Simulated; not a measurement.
## Polar LiF (111) films against thickness

What happens to a polar LiF (111) film as it grows?

Main program and level: unnamed code; plane-wave DFT, PBE, built-in PAW, in the first sound run; inputs show where later runs differ.

## Step 1: The structure

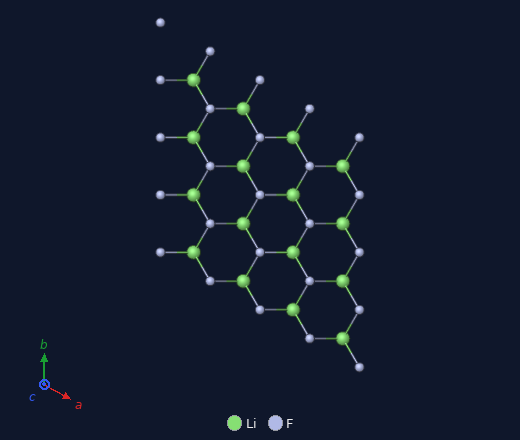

The starting structure, seen from above (lithium green, fluorine light blue). 4×4×1 cells are drawn. Bonds to atoms that aren't drawn are left out. Some periodic images of atoms are drawn too.

The cell holds 2 atoms: 1 Li and 1 F. Its edges and angles: a = 2.850 Å, b = 2.850 Å, c = 19.163 Å, α = 90.0°, β = 90.0°, γ = 120.0°. It derives from LiF (rocksalt LiF). Vacuum lies along c.

## Step 2: Relaxation, 2 atoms, units 1

The structure is relaxed first, because levels and dipoles at a surface follow the positions of the outer atoms.

File input.yaml:

```yaml
crystal:
  lattice:
    - [2.84964033, 0.0, 0.0]
    - [-1.42482016, 2.46786092, 0.0]
    - [0.0, 0.0, 19.1633607924]
  atoms:
    - { symbol: Li, position: [0.66666667, 0.33333333, 0.4696462222] }
    - { symbol: F, position: [0.0, 0.0, 0.5303537778] }
kpoints:
  mp_grid: { grid: [12, 12, 1] }
hamiltonian:
  xc: pbe
scf:
  occupations: { method: fermi_dirac, width: 0.03 }
  convergence: { dr2_threshold: 1.0e-09 }
efield:
  axis: 3
  dipole_correction: true
  ramp_position: 0.97
  ramp_width: 0.06
relax:
  f_tol: 0.01
  max_steps: 100
output:
  write_potential: true
  write_density: true
  volumetric_format: npy
```

Launch:

```sh
> dft run input.yaml --threads 4 --pin off --max-ram 6144MiB --backend cpu --events-out ev --progress --plain --runs-dir out
```

Numbers of over 12 decimals in the logs are rounded to 6 here.

Log:

```text
Engine: dft, aarch64-unknown-linux-gnu
Pseudopotentials: kind: paw
Pseudopotential: Li, paw, valence charge 3, recommended cutoff 420 eV (normal), Li.paw
Pseudopotential: F, paw, valence charge 7, recommended cutoff 420 eV (normal), F.paw
Functional definition: PBE
  parameter kappa = 0.804
  parameter beta = 0.066725
  exchange = pbe_x(kappa = kappa, mu = beta*pi^2/3)
  correlation = pbe_c(beta = beta)
Crystal: 2 atoms, lattice volume = 134.767 Å³
Basis set: ecut = 420 eV, 2657 PW (Γ), exchange–correlation on 40×40×270 points (8 copies of the dense FFT grid, shifted against one another)
Bands: 9, of which v1, the nominal top of the filled ones, is band 5 counted from 1 (4 counted from 0)
Symmetry: 6 space group operations
Space group: P3m1 (ITA 156), of the structure as read, at distance tolerance 5.1e-5 Å
k-points: 19 of 144 (time reversal used)
Non-local potential: Li, projectors of the file, l = 0: 3, l = 1: 2, l = 2: 1
Non-local potential: F, projectors of the file, l = 0: 2, l = 1: 2, l = 2: 1
PAW form: soft (Blöchl's): semilocal exchange-correlation on the pseudo side does not see the compensation charge
PAW one-centre angular grid: Li, 110 points (default); XC on 64 Gauss nodes
PAW one-centre angular grid: F, 110 points (default); XC on 64 Gauss nodes
Initial density: superposition of atomic densities (neutral atoms: chi_scale 0, normalization atom), corrected by the library's trained network
Initial wavefunctions: pseudopotential atomic-orbital guess
Functional: x = pbe(κ = 0.804, μ = 0.219515), c = pbe(β = 0.066725)
SCF iter   1: F=—  HF=-1013.680131 eV  |F-HF|=—  |Δ(HF+E_count)|=         —  Δρ=4.38e-3  dr2=6.46e-2  ethr=1.77e-3  p=-0.367 e·Å  D=-4.92e-1 V/Å  ΔV_dip=9.43 eV  dr2_dipole=1.87e-3  V_vac-E_F(+/−)=11.77/2.34 eV  ⟨swp⟩=7.0  Hψ=1458  notcnv=0
efield: sawtooth ramp at fractional position 0.9700 (set: `efield.ramp_position`, or a place that a band, a saddle search or an elastic batch's reference lends), width 0.0600; the density the first Hamiltonian is built on has a dipole p = -0.367 e·Å; the dipole correction subtracts the counter field D = -4.92e-1 V/Å, which shifts the + side's vacuum level by +9.43 eV against the − side's; the planar-averaged density in the ramp window peaks in size at 6.3e-6 e/Å³
preconditioner: auto → LDOS  [insulator: Δε(μ)=0.101 eV  Ē_g=7.048 eV  σ=0.030 eV  W_gap=0.64  n_scr=10 (ndim 8)  ℏωp=7.8 eV  f_vac=0.736  D(μ)=0.80/eV (n_scr^D=6)  ε∞_Penn≈2.2  β→1.0]
SCF iter   2: F=—  HF=-1013.673789 eV  |F-HF|=—  |Δ(HF+E_count)|=   6.34e-3  Δρ=2.52e-3  dr2=1.46e-2  ethr=6.46e-4  p=-0.320 e·Å  D=-4.30e-1 V/Å  ΔV_dip=8.24 eV  dr2_dipole=2.87e-3  V_vac-E_F(+/−)=10.57/2.33 eV  ⟨swp⟩=2.4  Hψ=407  notcnv=0
SCF iter   3: F=—  HF=-1013.675034 eV  |F-HF|=—  |Δ(HF+E_count)|=   1.25e-3  Δρ=2.99e-4  dr2=5.73e-4  ethr=1.46e-4  p=-0.319 e·Å  D=-4.29e-1 V/Å  ΔV_dip=8.22 eV  dr2_dipole=4.37e-5  V_vac-E_F(+/−)=10.64/2.42 eV  ⟨swp⟩=2.2  Hψ=252  notcnv=0
SCF iter   4: F=—  HF=-1013.675128 eV  |F-HF|=—  |Δ(HF+E_count)|=   9.42e-5  Δρ=2.29e-4  dr2=1.51e-4  ethr=5.73e-6  p=-0.318 e·Å  D=-4.27e-1 V/Å  ΔV_dip=8.18 eV  dr2_dipole=9.75e-6  V_vac-E_F(+/−)=10.63/2.45 eV  ⟨swp⟩=2.1  Hψ=232  notcnv=0
SCF iter   5: F=—  HF=-1013.675151 eV  |F-HF|=—  |Δ(HF+E_count)|=   2.26e-5  Δρ=5.88e-5  dr2=6.55e-6  ethr=1.51e-6  p=-0.317 e·Å  D=-4.26e-1 V/Å  ΔV_dip=8.16 eV  dr2_dipole=4.81e-8  V_vac-E_F(+/−)=10.62/2.46 eV  ⟨swp⟩=2.0  Hψ=244  notcnv=0
SCF iter   6: F=—  HF=-1013.675163 eV  |F-HF|=—  |Δ(HF+E_count)|=   1.23e-5  Δρ=2.93e-5  dr2=3.48e-6  ethr=6.55e-8  p=-0.317 e·Å  D=-4.25e-1 V/Å  ΔV_dip=8.15 eV  dr2_dipole=2.99e-7  V_vac-E_F(+/−)=10.62/2.47 eV  ⟨swp⟩=2.3  Hψ=306  notcnv=0
SCF iter   7: F=—  HF=-1013.675165 eV  |F-HF|=—  |Δ(HF+E_count)|=   1.46e-6  Δρ=6.03e-6  dr2=3.62e-8  ethr=3.48e-8  p=-0.317 e·Å  D=-4.25e-1 V/Å  ΔV_dip=8.15 eV  dr2_dipole=5.16e-9  V_vac-E_F(+/−)=10.62/2.48 eV  ⟨swp⟩=1.3  Hψ=183  notcnv=0
SCF iter   8: F=—  HF=-1013.675164 eV  |F-HF|=—  |Δ(HF+E_count)|=   5.48e-7  Δρ=1.56e-6  dr2=2.16e-8  ethr=3.62e-10  p=-0.317 e·Å  D=-4.25e-1 V/Å  ΔV_dip=8.15 eV  dr2_dipole=6.10e-9  V_vac-E_F(+/−)=10.62/2.48 eV  ⟨swp⟩=2.3  Hψ=264  notcnv=0
SCF iter   9: F=—  HF=-1013.675164 eV  |F-HF|=—  |Δ(HF+E_count)|=   1.16e-9  Δρ=7.21e-7  dr2=3.49e-9  ethr=2.16e-10  p=-0.317 e·Å  D=-4.25e-1 V/Å  ΔV_dip=8.15 eV  dr2_dipole=9.80e-10  V_vac-E_F(+/−)=10.62/2.48 eV  ⟨swp⟩=1.2  Hψ=178  notcnv=0
SCF iter  10: F=-1013.675164 eV  HF=-1013.675164 eV  |F-HF|=2.06e-10  |Δ(HF+E_count)|=   1.18e-9  Δρ=5.95e-7  dr2=2.71e-10  ethr=1.00e-11  p=-0.317 e·Å  D=-4.25e-1 V/Å  ΔV_dip=8.15 eV  dr2_dipole=2.76e-12  V_vac-E_F(+/−)=10.62/2.48 eV  ⟨swp⟩=7.7  Hψ=788  notcnv=0
SCF 1 converged in 10 iterations: F = -1013.675164 eV  dr2 = 2.71e-10
  greatest PAW one-centre occupation: 1.000 electrons in one spin orbital (limit 2), on the Li atom at site 0 (counted from 0), in its partial waves of l = 0
relax step   1: F+E_penalty+E_count = -1013.67516419 eV  Δ(F+E_penalty+E_count) = +0.000e0 eV  max|allowed force component| = 3.378e0 eV/Å  Δτ_max = 0.0000 Å  (10 SCF iters, accepted)
Initial density: handed on by an earlier stage of this run
Initial wavefunctions: those handed on with the density
iter 1 solved again at ethr=2.57e-3 eV; its pass at ethr=3.10e-3 eV (dr2=2.57e-1 eV) is discarded
SCF iter   1: F=—  HF=-1014.925592 eV  |F-HF|=—  |Δ(HF+E_count)|=         —  Δρ=1.78e-2  dr2=2.56e-1  ethr=2.57e-3  p=-0.317 e·Å  D=-4.25e-1 V/Å  ΔV_dip=8.15 eV  dr2_dipole=9.19e-7  V_vac-E_F(+/−)=11.11/2.96 eV  ⟨swp⟩=1.0  Hψ=1422  notcnv=0
efield: sawtooth ramp at fractional position 0.9700 (set: `efield.ramp_position`, or a place that a band, a saddle search or an elastic batch's reference lends), width 0.0600; the density the first Hamiltonian is built on has a dipole p = -0.317 e·Å; the dipole correction subtracts the counter field D = -4.25e-1 V/Å, which shifts the + side's vacuum level by +8.15 eV against the − side's; the planar-averaged density in the ramp window peaks in size at 2.1e-6 e/Å³
preconditioner: auto → none  [insulator: Δε(μ)=2.152 eV  Ē_g=8.575 eV  σ=0.030 eV  W_gap=1.00  n_scr=10 (ndim 8)  ℏωp=7.8 eV  f_vac=0.773  D(μ)=0.00/eV (n_scr^D=0)  ε∞_Penn≈1.8]
SCF iter   2: F=—  HF=-1014.857524 eV  |F-HF|=—  |Δ(HF+E_count)|=   6.81e-2  Δρ=1.02e-2  dr2=9.59e-2  ethr=2.56e-3  p=-0.316 e·Å  D=-4.24e-1 V/Å  ΔV_dip=8.13 eV  dr2_dipole=3.98e-3  V_vac-E_F(+/−)=10.03/1.89 eV  ⟨swp⟩=2.5  Hψ=332  notcnv=0
[...]
preconditioner: auto → none  [insulator: Δε(μ)=4.152 eV  Ē_g=14.368 eV  σ=0.030 eV  W_gap=1.00  n_scr=10 (ndim 8)  ℏωp=9.0 eV  f_vac=0.808  D(μ)=0.00/eV (n_scr^D=0)  ε∞_Penn≈1.4]
SCF iter   2: F=—  HF=-1015.508212 eV  |F-HF|=—  |Δ(HF+E_count)|=   1.16e-1  Δρ=3.55e-3  dr2=5.58e-3  ethr=2.51e-3  p=-0.202 e·Å  D=-2.71e-1 V/Å  ΔV_dip=5.20 eV  dr2_dipole=7.55e-4  V_vac-E_F(+/−)=7.72/2.53 eV  ⟨swp⟩=3.7  Hψ=542  notcnv=0
SCF iter   3: F=—  HF=-1015.510807 eV  |F-HF|=—  |Δ(HF+E_count)|=   2.59e-3  Δρ=1.69e-3  dr2=1.64e-3  ethr=5.58e-5  p=-0.184 e·Å  D=-2.48e-1 V/Å  ΔV_dip=4.74 eV  dr2_dipole=7.43e-6  V_vac-E_F(+/−)=7.54/2.80 eV  ⟨swp⟩=3.3  Hψ=378  notcnv=0
SCF iter   4: F=—  HF=-1015.511836 eV  |F-HF|=—  |Δ(HF+E_count)|=   1.03e-3  Δρ=8.92e-4  dr2=4.11e-4  ethr=1.64e-5  p=-0.182 e·Å  D=-2.45e-1 V/Å  ΔV_dip=4.69 eV  dr2_dipole=3.03e-5  V_vac-E_F(+/−)=7.54/2.85 eV  ⟨swp⟩=2.9  Hψ=347  notcnv=0
SCF iter   5: F=—  HF=-1015.512100 eV  |F-HF|=—  |Δ(HF+E_count)|=   2.64e-4  Δρ=3.62e-4  dr2=6.52e-5  ethr=4.11e-6  p=-0.180 e·Å  D=-2.41e-1 V/Å  ΔV_dip=4.62 eV  dr2_dipole=5.97e-6  V_vac-E_F(+/−)=7.56/2.94 eV  ⟨swp⟩=3.3  Hψ=340  notcnv=0
SCF iter   6: F=—  HF=-1015.512186 eV  |F-HF|=—  |Δ(HF+E_count)|=   8.62e-5  Δρ=7.72e-5  dr2=2.81e-6  ethr=6.52e-7  p=-0.178 e·Å  D=-2.39e-1 V/Å  ΔV_dip=4.58 eV  dr2_dipole=2.68e-7  V_vac-E_F(+/−)=7.57/2.99 eV  ⟨swp⟩=2.8  Hψ=331  notcnv=0
SCF iter   7: F=—  HF=-1015.512189 eV  |F-HF|=—  |Δ(HF+E_count)|=   2.67e-6  Δρ=8.56e-6  dr2=2.81e-8  ethr=2.81e-8  p=-0.177 e·Å  D=-2.38e-1 V/Å  ΔV_dip=4.57 eV  dr2_dipole=3.14e-9  V_vac-E_F(+/−)=7.57/3.01 eV  ⟨swp⟩=3.0  Hψ=306  notcnv=0
SCF iter   8: F=—  HF=-1015.512189 eV  |F-HF|=—  |Δ(HF+E_count)|=   2.25e-7  Δρ=8.61e-7  dr2=4.09e-10  ethr=1.00e-11  p=-0.177 e·Å  D=-2.38e-1 V/Å  ΔV_dip=4.56 eV  dr2_dipole=2.11e-11  V_vac-E_F(+/−)=7.57/3.01 eV  ⟨swp⟩=6.0  Hψ=899  notcnv=0
SCF iter   9: F=-1015.512189 eV  HF=-1015.512189 eV  |F-HF|=1.82e-12  |Δ(HF+E_count)|=  2.61e-10  Δρ=5.25e-8  dr2=2.60e-12  ethr=4.09e-12  p=-0.177 e·Å  D=-2.38e-1 V/Å  ΔV_dip=4.56 eV  dr2_dipole=3.34e-13  V_vac-E_F(+/−)=7.57/3.01 eV  ⟨swp⟩=4.8  Hψ=795  notcnv=0
SCF 3 converged in 9 iterations: F = -1015.512189 eV  dr2 = 2.60e-12
relax step   3: F+E_penalty+E_count = -1015.51218923 eV  Δ(F+E_penalty+E_count) = -6.736e-1 eV  max|allowed force component| = 9.281e-1 eV/Å  Δτ_max = 0.1950 Å  (9 SCF iters, accepted)
[...]
relax step   4: F+E_penalty+E_count = -1015.63722525 eV  Δ(F+E_penalty+E_count) = -1.250e-1 eV  max|allowed force component| = 3.532e-1 eV/Å  Δτ_max = 0.1012 Å  (7 SCF iters, accepted)
[...]
relax step   5: F+E_penalty+E_count = -1015.67035429 eV  Δ(F+E_penalty+E_count) = -3.313e-2 eV  max|allowed force component| = 1.159e-2 eV/Å  Δτ_max = 0.0962 Å  (7 SCF iters, accepted)
SCF iter   1: F=—  HF=-1015.670250 eV  |F-HF|=—  |Δ(HF+E_count)|=         —  Δρ=1.44e-4  dr2=9.78e-5  ethr=9.57e-6  p=-0.003 e·Å  D=-4.56e-3 V/Å  ΔV_dip=0.09 eV  dr2_dipole=1.95e-5  V_vac-E_F(+/−)=4.56/4.47 eV  ⟨swp⟩=2.9  Hψ=662  notcnv=0
efield: sawtooth ramp at fractional position 0.9700 (set: `efield.ramp_position`, or a place that a band, a saddle search or an elastic batch's reference lends), width 0.0600; the density the first Hamiltonian is built on has a dipole p = -0.003 e·Å; the dipole correction subtracts the counter field D = -4.56e-3 V/Å, which shifts the + side's vacuum level by +0.09 eV against the − side's; the planar-averaged density in the ramp window peaks in size at 8.3e-7 e/Å³
preconditioner: auto → none  [insulator: Δε(μ)=7.140 eV  Ē_g=16.416 eV  σ=0.030 eV  W_gap=1.00  n_scr=10 (ndim 8)  ℏωp=9.0 eV  f_vac=0.818  D(μ)=0.00/eV (n_scr^D=0)  ε∞_Penn≈1.3]
SCF iter   2: F=—  HF=-1015.670395 eV  |F-HF|=—  |Δ(HF+E_count)|=   1.46e-4  Δρ=4.92e-5  dr2=1.63e-6  ethr=9.78e-7  p=-0.001 e·Å  D=-9.38e-4 V/Å  ΔV_dip=0.02 eV  dr2_dipole=2.70e-7  V_vac-E_F(+/−)=4.53/4.51 eV  ⟨swp⟩=2.1  Hψ=435  notcnv=0
SCF iter   3: F=—  HF=-1015.670397 eV  |F-HF|=—  |Δ(HF+E_count)|=   1.75e-6  Δρ=2.14e-5  dr2=3.38e-7  ethr=1.63e-8  p=-0.000 e·Å  D=-4.89e-4 V/Å  ΔV_dip=0.01 eV  dr2_dipole=4.62e-8  V_vac-E_F(+/−)=4.52/4.51 eV  ⟨swp⟩=1.9  Hψ=206  notcnv=0
SCF iter   4: F=—  HF=-1015.670398 eV  |F-HF|=—  |Δ(HF+E_count)|=   5.25e-7  Δρ=5.18e-6  dr2=2.21e-8  ethr=3.38e-9  p=-0.000 e·Å  D=-1.48e-4 V/Å  ΔV_dip=0.00 eV  dr2_dipole=3.67e-11  V_vac-E_F(+/−)=4.52/4.52 eV  ⟨swp⟩=2.0  Hψ=190  notcnv=0
SCF iter   5: F=-1015.670398 eV  HF=-1015.670398 eV  |F-HF|=1.66e-10  |Δ(HF+E_count)|=   6.65e-9  Δρ=6.80e-7  dr2=5.32e-10  ethr=1.00e-11  p=-0.000 e·Å  D=-1.48e-4 V/Å  ΔV_dip=0.00 eV  dr2_dipole=5.39e-12  V_vac-E_F(+/−)=4.52/4.52 eV  ⟨swp⟩=5.0  Hψ=818  notcnv=0
SCF 6 converged in 5 iterations: F = -1015.670398 eV  dr2 = 5.32e-10
relax step   6: F+E_penalty+E_count = -1015.67039751 eV  Δ(F+E_penalty+E_count) = -4.322e-5 eV  max|allowed force component| = 3.339e-4 eV/Å  Δτ_max = 0.0036 Å  (5 SCF iters, accepted)
NSCF: frozen V_eff on 19 k-points
the band table was solved once a step of the walk had ended and its energy, with any forces and stress, was formed, with the checks that follow a solve (1771 applications of the Hamiltonian). They found nothing against the state; the energy, forces and stress were not computed again (output.eigenvalues in the input reference)
WARN: The output density's exchange-correlation potential varies sharply where the density is thin. Do not read a vacuum level from v_tot or v_xc, or from such a field of the output density. On a cell that repeats whose density bears no net charge and no dipole along the vacuum's axis use v_es (v_loc + v_h of the components); under efield.dipole_correction with no amplitude use v_es + v_field, which holds any externa [...]
SCF converged after 5 iterations
Free energy (F): -1015.670398 eV
Harris-Foulkes:  -1015.670398 eV  (|F-HF|=1.66e-10)
Internal energy: -1015.670398 eV  (E = F + TS)
E sigma→0 (E₀):  -1015.670398 eV
Fermi energy:    -3.520924 eV
Dipole field:    D = -0.000152 V/Å  (p = -0.000113 e·Å, saw-weighted, corrected)
Work function:   Φ+ = 4.5205 eV   Φ− = 4.5176 eV
Levels:          The Fermi level and band energies are counted from a zero that moves with the ramp; work functions are not
--- Per-component energies (eV) ---
  E_band       = -191.609599
  E_kinetic    = 233.124898
  E_local      = -4229.736810  (includes V_loc(G=0)·N_el)
  E_nonlocal   = 41.182146
  E_hartree    = 1980.688137
  E_xc         = -92.036260
  E_vxc        = -118.045734  (∫ρ·V_xc dr)
  E_paw        = -222.325025  (= ΣΔE_a)
  E_vpaw       = -79.512687  (= ΣTr[D̂ρ^β])
  E_aug_tail   = 0.002085  (compensation charges beyond the density's cutoff)
  E_efield     = 0.000000  (sawtooth field / dipole correction)
  E_vefield    = 0.000000  (∫n·V_field dr)
  E_ewald      = 1273.430432
  E_smearing   = -0.000000  (= −TS)
  E_closure    = 0.000000  (closes the sum)
  Σ components = -1015.670398   (vs F -1015.670398, Δ=0.00e0)
--- Forces (eV/Å), atoms counted from 1 ---
  atom   1  Li    -0.00000000    -0.00000000     0.00033732
  atom   2  F     -0.00000000    -0.00000000    -0.00033049
  max |Σ_I F_I| component: 6.83e-6 eV/Å
--- Band table (eV; the first three rows and the last of 19) ---
  k-point 0: bands = ["-46.6550", "-26.0135", "-8.0847", "-7.1332", "-7.1332", "0.0083", "0.6842", "1.1547", "1.9934"]
  k-point 1: bands = ["-46.6497", "-26.0199", "-8.0310", "-7.2231", "-7.1752", "0.1874", "0.8358", "1.3268", "2.1514"]
  k-point 2: bands = ["-46.6354", "-26.0372", "-7.8816", "-7.4652", "-7.2880", "0.7179", "1.2870", "1.8423", "2.6256"]
  k-point 18: bands = ["-46.5664", "-26.1105", "-8.9578", "-7.4013", "-7.1223", "6.4690", "7.3563", "7.8901", "8.1856"]
--- Relaxed structure (6 steps of the walk, 6 accepted, 0 SCFs on fresh bases) ---
  F+E_penalty+E_count = -1015.67039751 eV   max|allowed force component| = 3.339e-4 eV/Å
  atoms:
    - { symbol: Li, position: [0.666667, 0.333333, 0.499994] }
    - { symbol: F, position: [1.8503717008154225e-17, -1.8503717008154222e-17, 0.500006] }
```

It took 4 s on 4 threads of Arm Neoverse V2, shared host; peak memory 0.38 GiB; 13 s of CPU time.

Step by step:

```
step  energy less that of the first step (eV)  largest force component (eV/Å)
   1                                   0.0000                          3.3778
   2                                  -1.1634                          2.5691
   3                                  -1.8370                          0.9281
   4                                  -1.9621                          0.3532
   5                                  -1.9952                          0.0116
   6                                  -1.9952                          0.0003
```

Forces are held to the 6 operations that the run works with; a distortion that breaks them can't arise in this run.

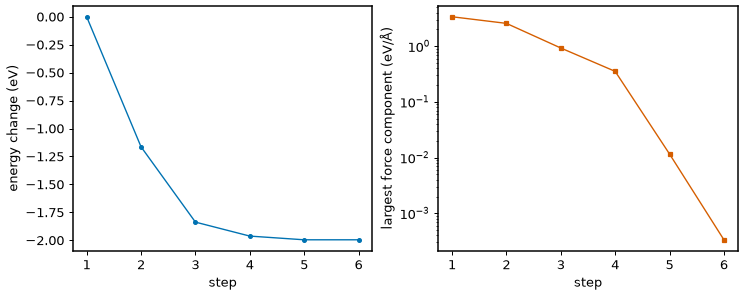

Energy and largest force along the relaxation.

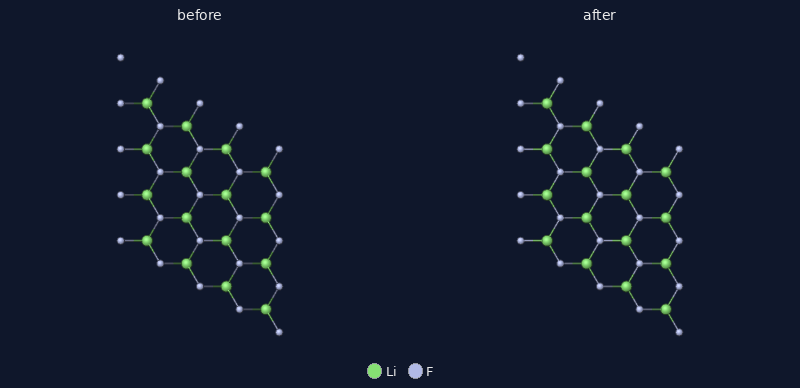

Before and after, at one scale. Bonds to atoms that aren't drawn are left out.

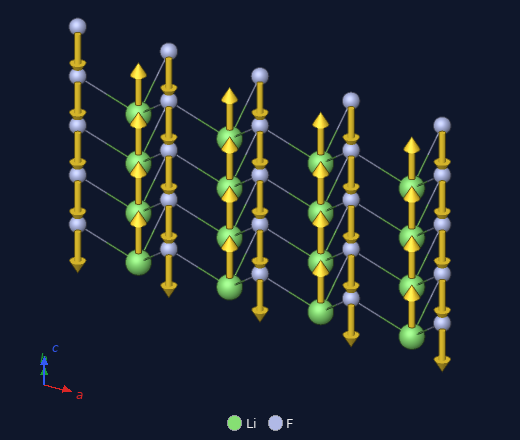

Displacements in the relaxation, exaggerated; the longest in the cell stands for 0.58 Å. Bonds to atoms that aren't drawn are left out. 4×4×1 cells are drawn. Some periodic images of atoms are drawn too.

The atoms that moved most (Å):

```
atom     dx     dy      dz  length
 Li1  0.000  0.000   0.582   0.582
  F2  0.000  0.000  -0.582   0.582
```

Final coordinates:

```
Li F
1.0
     2.84964    0.00000    0.00000
    -1.42482    2.46786    0.00000
     0.00000    0.00000   19.16336
Li F
1 1
Cartesian
  1.4248 0.8226 9.5816
  0.0000 0.0000 9.5818
```

This step gave:

| Quantity | Value |
| --- | --- |
| gap on the k-mesh | 7.131 eV |
| dipole along the normal | -1.13e-4 e·Å |
| ionisation energy, upper face | 8.122 eV |
| electron affinity, upper face | 0.9913 eV |

Running mean over 2.327 Å of the planar mean; the ramp of the sawtooth is left out. The electron's electrostatic potential energy less the Fermi level by z:

```
z (Å)  electron's electrostatic potential energy less the Fermi level (eV)
    3                                                                 4.52
    4                                                                 4.52
    5                                                                 4.52
    6                                                                 4.52
    7                                                                 4.49
    8                                                                 3.56
    9                                                                -1.47
   10                                                                -1.70
   11                                                                 2.81
   12                                                                 4.47
   13                                                                 4.52
   14                                                                 4.52
   15                                                                 4.52
   16                                                                 4.52
```

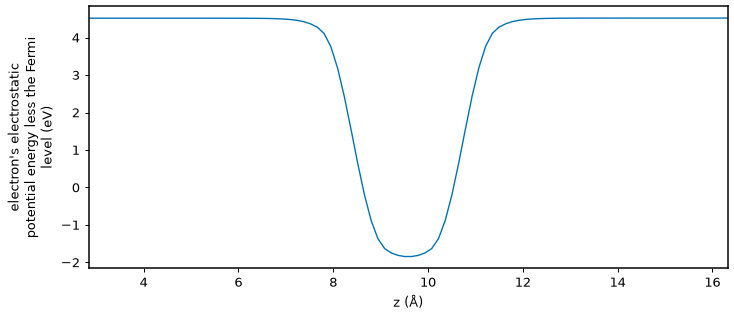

Electron's electrostatic potential energy less the Fermi level, plotted against z.

The relaxation took 6 steps and lowered the energy by 2.0 eV; the largest force on the free atoms ends at 3.3e-4 eV/Å.

The gap is 7.13 eV, with the valence edge 8.12 eV and the conduction edge 0.99 eV under the upper vacuum level.

[end of part 1 of 5]

[Logs are printed without paths, hosts, clocks, repeated set-up lines and the standing remarks that a program may print on its own settings, such as how far it seeks lower states.]

[Hosts, paths, dates, database ids (printed as entryN), source tags and the programs' standing remarks are cut or masked in the printed files.]

[Maps of the electrostatic potential energy from the program leave out the sawtooth potential of an applied field or a dipole correction, so their vacuum need not be flat; planar profiles and work functions include it.]
